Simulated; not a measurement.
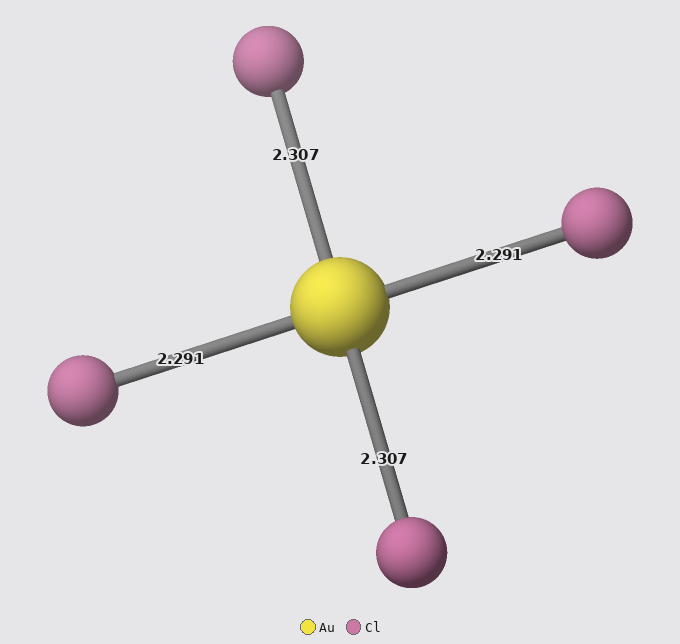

The surroundings of site Au1 (at 0.250, 0.750, 0.000) in CsAuCl4 (C2/c), with bond lengths in Å.

Origin of the cell: the end point of a relaxation with DFT, PAW plane waves, r2scan; the starting structure was generated, so it need not be a known form of this composition.

```
CELL_PARAMETERS angstrom
12.66564 0.00000 0.00000
0.00000 5.97469 0.00000
-2.12531 0.00000 9.64890
ATOMIC_POSITIONS crystal
Cl 0.27233 0.04474 0.85790
Cl 0.72767 0.04474 0.64210
Cl 0.72767 0.95526 0.14210
Cl 0.27233 0.95526 0.35790
Cs 0.50000 0.22202 0.25000
Cs 0.50000 0.77798 0.75000
Cl 0.43398 0.72342 0.07219
Cl 0.56602 0.72342 0.42781
Cl 0.56602 0.27658 0.92781
Cl 0.43398 0.27658 0.57219
Au 0.25000 0.75000 0.00000
Au 0.25000 0.25000 0.50000
Cl 0.77233 0.54474 0.85790
Cl 0.22767 0.54474 0.64210
Cl 0.22767 0.45526 0.14210
Cl 0.77233 0.45526 0.35790
Cs 0.00000 0.72202 0.25000
Cs 0.00000 0.27798 0.75000
Cl 0.93398 0.22342 0.07219
Cl 0.06602 0.22342 0.42781
Cl 0.06602 0.77658 0.92781
Cl 0.93398 0.77658 0.57219
Au 0.75000 0.25000 0.00000
Au 0.75000 0.75000 0.50000
```

Bond valence s = exp((R0 − d)/b), R0 fitted to published crystal structures with b = 0.37 Å; R0 in Å: Au3+–Cl 2.168.

> Calculate the bond-valence sum of Au1 from the bonds drawn.

2 × 0.717 + 2 × 0.687 = 2.81 v.u., against a formal valence of 3: underbonded (bonds long for this ion) by 0.19.

Further R0 (Å): Cs+–Cl 2.781.

> And over the whole structure?

```json
{"site": "Cl1", "x, y, z": "0.272, 0.045, 0.858", "formal valence": "−1", "bond-valence sum": "0.91", "difference": "-0.09"}
{"site": "Cs1", "x, y, z": "0.500, 0.222, 0.250", "formal valence": "+1", "bond-valence sum": "1.32", "difference": "0.32"}
{"site": "Cl2", "x, y, z": "0.434, 0.723, 0.072", "formal valence": "−1", "bond-valence sum": "1.18", "difference": "0.18"}
{"site": "Au1", "x, y, z": "0.250, 0.750, 0.000", "formal valence": "+3", "bond-valence sum": "2.84", "difference": "-0.16"}
```

These sums include all anions within 5 Å. The global instability index (root mean square of the differences over all atoms) is 0.19 v.u.: moderate strain, common in real structures.

Run time: the run behind this (12 atoms in its input) took 3.2 min of wall time on 2 threads (processor not recorded). Launch command: `dft run input.yaml --threads 2 --pin off --max-ram 2560MiB --backend cpu --events-out ev --progress --plain --runs-dir out`. The program was a development build.
